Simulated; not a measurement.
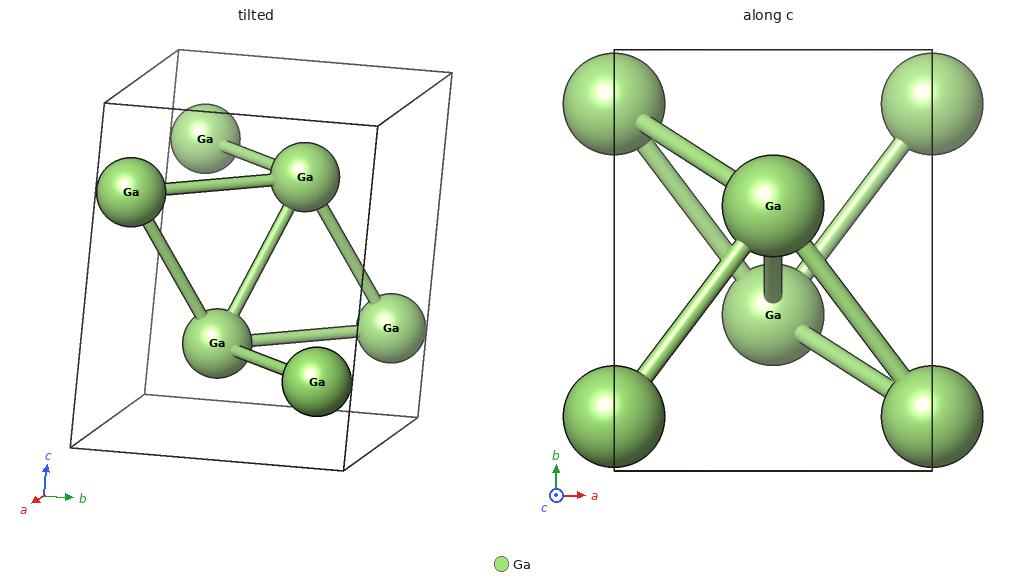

We look at a ball-and-stick model of the crystal slightly off an axis and along the c axis. Lines trace the edges of the conventional unit cell.

Ga, space group C2/c (No. 15), a = 3.484 Å, b = 4.396 Å, c = 5.275 Å, α = 90.00°, β = 107.70°, γ = 90.00°. The structure was taken from a structure type filled with this element by a generator (whether the element takes this form wasn't checked). Earlier steps of the study may have refined or changed the cell and positions. A calculation with the program used it as input.

This one geometry was computed with an electronic-structure code (DFT, plane waves, PAW) at three levels of theory: r2SCAN, PBE and PBEsol.

Question: Which level gives the highest pressure at this volume, and what does that say about its equilibrium volume?

Answer: Highest: PBE (0.0 GPa), which points to the largest equilibrium volume. Lowest, with the smallest volume: PBEsol (-3.4 GPa). Levels within 0.5 GPa of each other can't be told apart.

Question: How does the band gap change with the level of theory?

Answer: All levels give a metal.

Question: Collect the results in a table.

Answer:
| level | cutoff (eV) | k-mesh of the run's cell | gap (eV) | pressure (GPa) |
| --- | --- | --- | --- | --- |
| r2SCAN | 500 | 20×20×12 | metal | -2.8 |
| PBE | 420 | 20×20×12 | metal | 0.0 |
| PBEsol | 420 | 20×20×12 | metal | -3.4 |

Gaps are taken on the k-mesh, the band path or extra points of each run.

Wall times with 2 atoms in the input: PBE single point, 2 min; PBEsol single point, 2.3 min; r2SCAN single point, 3.7 min. They ran on one thread of Arm Neoverse V1. Launch command: `dft run input.yaml --threads 1 --pin off --max-ram 2560MiB --backend cpu --events-out ev --progress --plain --runs-dir out`. This isn't a like-for-like benchmark. The hosts were shared, so the times are rough. The program was a development build.
